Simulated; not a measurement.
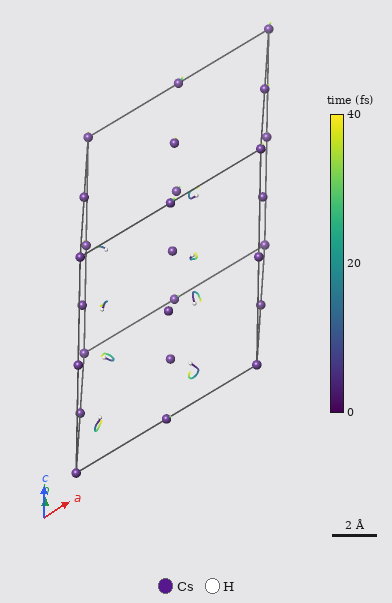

A Born-Oppenheimer molecular dynamics run of a 16-atom cell of CsH (built on the zincblende type), 40 fs long. Lines trace each atom's path, coloured by time; spheres stand at the starting positions. Seen from a free direction in the reduced simulation cell.

All numbers below come from DFT, PBE, plane waves, PAW. Run with plane-wave cutoff 420 eV; k-point mesh 2 × 2 × 2; Fermi-Dirac smearing 0.069 eV; Langevin thermostat and barostat (NPT); set temperature 800 K; time step 1 fs.

> How do the atoms move?

Root-mean-square distances from the starting positions over the second half, with the common drift of all atoms taken out: H 0.51 Å, Cs 0.12 Å. The run lasts only 40 fs, too short to tell vibration from diffusion. The mean temperature in the second half is 593 K (standard deviation 31 K). The potential energy is still drifting at the end, so the run hasn't reached equilibrium. The potential energy in the second half lies on average 51.8 meV per atom above the first frame. The mean pressure there is 0.4 GPa. The volume ends +3.2 % from the start.

The run took 5.9 min on 4 threads of Intel(R) Xeon(R) Processor @ 2.50GHz (Skylake/Cascade Lake), on a shared host, peak memory 1.7 GiB.
